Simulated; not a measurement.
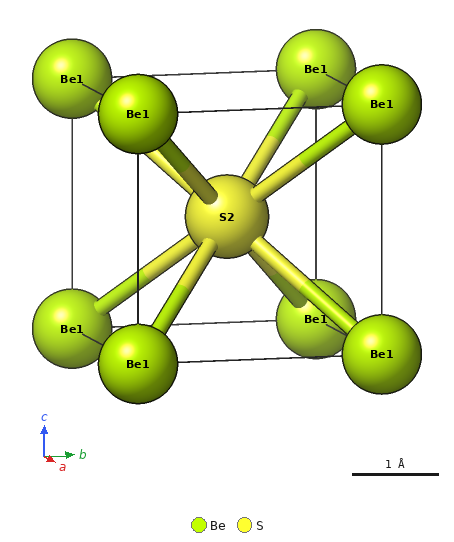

**Figure 1.** The input geometry (ball-and-stick view of the cell of the calculation, seen slightly off an axis; atoms are numbered from 1 in the order of the input). An atom can appear more than once, as a periodic image.

Single-point calculation, with input and output: BeS

- system: BeS (2 atoms in the cell)
- method: DFT, PBEsol, plane waves, PAW, no spin polarisation

The structure was built on a prototype by a generator. The geometry comes from this level: r2SCAN. It belongs to a series of runs on one base structure; here: kpoints.mp_grid.grid = [8, 8, 1]. Figures and captions count atoms from 1; the log counts them from 0 in places.

Input file
```yaml
crystal:
  lattice:
    - [2.9413850405, 0.0, 0.0]
    - [0.0, 2.9413850405, 0.0]
    - [0.0, 0.0, 2.9413850405]
  atoms:
    - { symbol: Be, position: [0.0, 0.0, 0.0] }
    - { symbol: S, position: [0.5, 0.5, 0.5] }
kpoints:
  mp_grid: { grid: [8, 8, 1] }
hamiltonian:
  xc: pbesol
scf:
  occupations: { method: fermi_dirac, width: 0.02 }
  n_extra_bands: 4
output:
  forces: true
  stress: true
  eigenvalues: true
```

Machine: 4 threads of Arm Neoverse V2, 128 GiB of memory available, shared host.

Launch command:
```bash
dft run input.yaml --threads 4 --pin off --max-ram 3686MiB --backend cpu --events-out ev --progress --plain --runs-dir out
```

What the program printed
```
Warning: crystal.symmetry: narrowed to the stabiliser of the k-point mesh — unitary ops 48 → 16; excluded 32 operations that carry a point of the 8×8×1 mesh (shift [0, 0, 0]) off the mesh (the run samples exactly the mesh kpoints.mp_grid names, as under crystal.symmetry.detect: false, and its converged state has the mesh's symmetry, not the crystal's; ε∞, the Born charges and the force constants of a linear response (`dielectric:` by the response, `phonons.method: dfpt`) are averaged over those of the crystal's operations that the state keeps within a tolerance, where `mesh_tensors`, `unaveraged_element` or `gamma_mean_max_change_ev_ang2` stands beside them; a row that `dielectric.field_direction` solves alone is averaged likewise, with nothing beside; a Γ-centred mesh of equal divisions is mapped onto itself by every operation and keeps the whole group, as does a half-shifted one under kpoints.further_shifts: images)
scf.n_extra_bands = 4 over 4 filled bands (N_el = 8.0): the run solves 8 bands
Engine: dft, aarch64-unknown-linux-gnu
Pseudopotentials: kind: paw
Pseudopotential: Be, paw, valence charge 2, recommended cutoff 420 eV (normal), Be.paw
Pseudopotential: S, paw, valence charge 6, recommended cutoff 420 eV (normal), S.paw
Functional definition: PBEsol
  exchange = pbesol_x
  correlation = pbesol_c
Crystal: 2 atoms, lattice volume = 25.448 Å³
Basis set: ecut = 420 eV, 485 PW (Γ), exchange–correlation on 40×40×40 points (8 copies of the dense FFT grid, shifted against one another)
Bands: 8, of which v1, the nominal top of the filled ones, is band 4 counted from 1 (3 counted from 0)
Symmetry: 16 space group operations
k-points: 15 of 64
Non-local potential: Be, projectors of the file, l = 0: 2, l = 1: 2, l = 2: 1
Non-local potential: S, projectors of the file, l = 0: 2, l = 1: 2, l = 2: 2
PAW form: soft (Blöchl's): semilocal exchange-correlation on the pseudo side does not see the compensation charge
PAW frozen core: Be, regenerated for the run's functional, and the local potential with it (the file was generated under x = pbe(κ = 0.804, μ = 0.2195149727645171), c = pbe(β = 0.06672455060314922))
PAW frozen core: S, regenerated for the run's functional, and the local potential with it (the file was generated under x = pbe(κ = 0.804, μ = 0.2195149727645171), c = pbe(β = 0.06672455060314922))
PAW one-centre angular grid: Be, 110 points (default); XC on 64 Gauss nodes
PAW one-centre angular grid: S, 110 points (default); XC on 64 Gauss nodes
Initial density: superposition of atomic densities (neutral atoms: chi_scale 0, normalization atom), corrected by the library's trained network
Initial wavefunctions: pseudopotential atomic-orbital guess
Functional: x = pbesol(κ = 0.804, μ = 0.12345679012345678), c = pbesol(β = 0.046)
SCF iter   1: F=—  HF=-972.097364 eV  |F-HF|=—  |Δ(HF+E_count)|=         —  Δρ=3.86e-2  dr2=1.83e-1  ethr=1.77e-3  ⟨swp⟩=6.6  Hψ=942  notcnv=0
preconditioner: auto → none  [insulator: Δε(μ)=0.156 eV  Ē_g=11.648 eV  σ=0.020 eV  W_gap=0.96  n_scr=6 (ndim 8)  ℏωp=20.8 eV  f_vac=0.000  D(μ)=0.25/eV (n_scr^D=0)  ε∞_Penn≈4.2]
SCF iter   2: F=—  HF=-972.079635 eV  |F-HF|=—  |Δ(HF+E_count)|=   1.77e-2  Δρ=1.78e-2  dr2=3.66e-2  ethr=1.77e-3  ⟨swp⟩=1.5  Hψ=247  notcnv=0
SCF iter   3: F=—  HF=-972.085256 eV  |F-HF|=—  |Δ(HF+E_count)|=   5.62e-3  Δρ=4.14e-3  dr2=5.60e-3  ethr=4.57e-4  ⟨swp⟩=2.8  Hψ=209  notcnv=0
SCF iter   4: F=—  HF=-972.084072 eV  |F-HF|=—  |Δ(HF+E_count)|=   1.18e-3  Δρ=5.16e-4  dr2=5.73e-5  ethr=7.00e-5  ⟨swp⟩=2.5  Hψ=224  notcnv=0
SCF iter   5: F=—  HF=-972.083926 eV  |F-HF|=—  |Δ(HF+E_count)|=   1.45e-4  Δρ=8.04e-5  dr2=1.96e-6  ethr=7.16e-7  ⟨swp⟩=2.8  Hψ=187  notcnv=0
SCF iter   6: F=—  HF=-972.083926 eV  |F-HF|=—  |Δ(HF+E_count)|=   5.59e-7  Δρ=2.11e-5  dr2=1.28e-7  ethr=2.45e-8  ⟨swp⟩=2.1  Hψ=166  notcnv=0
SCF iter   7: F=-972.083926 eV  HF=-972.083926 eV  |F-HF|=3.72e-9  |Δ(HF+E_count)|=   2.35e-8  Δρ=5.44e-6  dr2=8.41e-9  ethr=1.25e-9  ⟨swp⟩=4.0  Hψ=346  notcnv=0
SCF 1 converged in 7 iterations: F = -972.083926 eV  dr2 = 8.41e-9
  greatest PAW one-centre occupation: 0.817 electrons in one spin orbital (limit 2), on the S atom at site 1 (counted from 0), in its partial waves of l = 0
```

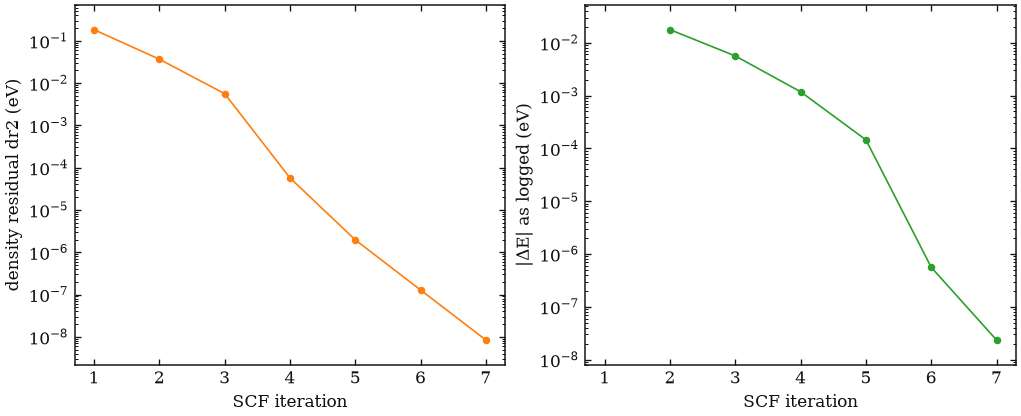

**Figure 2.** Convergence of the self-consistent field: density residual dr2 and size of the energy change against the SCF iteration. The residual falls at every step.

```
SCF converged after 7 iterations
Free energy (F): -972.083926 eV
Harris-Foulkes:  -972.083926 eV  (|F-HF|=3.72e-9)
Internal energy: -972.083438 eV  (E = F + TS)
E sigma→0 (E₀):  -972.083682 eV
Entropy (-TS):   -0.000488 eV (-0.244 meV/atom)
Fermi energy:    9.621318 eV
--- Per-component energies (eV) ---
  E_band       = 22.679799
  E_kinetic    = 130.572178
  E_local      = -80.170005  (includes V_loc(G=0)·N_el)
  E_nonlocal   = 31.864691
  E_hartree    = 27.328067
  E_xc         = -115.638907
  E_vxc        = -108.151583  (∫ρ·V_xc dr)
  E_paw        = -641.198472  (= ΣΔE_a)
  E_vpaw       = -6.091153  (= ΣTr[D̂ρ^β])
  E_aug_tail   = 0.000001  (compensation charges beyond the density's cutoff)
  E_ewald      = -324.912471
  E_core_change = 0.071481  (= ΣΔE_core)
  E_smearing   = -0.000488  (= −TS)
  E_closure    = 0.000000  (closes the sum)
  Σ components = -972.083926   (vs F -972.083926, Δ=0.00e0)
--- Forces (eV/Å), atoms counted from 1 ---
  atom   1  Be    -0.00000000     0.00000000     0.00000000
  atom   2  S      0.00000000     0.00000000     0.00000000
  max |Σ_I F_I| component: 1.23e-30 eV/Å
--- Stress (GPa, compression-positive) ---
       23.878123       0.000000       0.000000
        0.000000      23.878123       0.000000
        0.000000       0.000000      -6.469470
  P = ⅓ Tr σ = 13.7623 GPa (137.623 kbar)
--- Band table (eV; the first three rows and the last of 15) ---
  k-point 0: bands = ["-7.1036", "7.2036", "7.2036", "7.2753", "10.4529", "13.6936", "13.8817", "18.7561"]
  k-point 1: bands = ["-6.9096", "5.5473", "7.3894", "7.4629", "11.0338", "14.0673", "15.2614", "17.9684"]
  k-point 2: bands = ["-6.3652", "3.0479", "7.9094", "7.9892", "11.5721", "14.7596", "16.2801", "16.3387"]
  k-point 14: bands = ["-3.3143", "1.9841", "1.9841", "6.9985", "10.1089", "16.4721", "16.4721", "16.7065"]
```

Summary

```tsv
quantity	value
outcome	converged
space group (tolerance 0.01 Å)	Pm-3m (221)
electrons treated	8
free energy	−972.0839 eV
Fermi energy	9.621 eV
band gap	0.16 eV
pressure	13.76 GPa
largest force (length of the vector)	under 0.001 eV/Å
peak memory	0.25 GiB
```

Notes

Settings noted for this run: kpoints.mp_grid.grid = [8, 8, 1]. The program warns: the k-point mesh lowers the symmetry that the run can use. The k-point mesh may be coarse for a cell of this size, so the results may not be converged.

Time and hardware: the run behind this (2 atoms in its input) took 0.32 s on 4 threads of Arm Neoverse V2. The machine was shared, so the time is rough. The program was a development build.
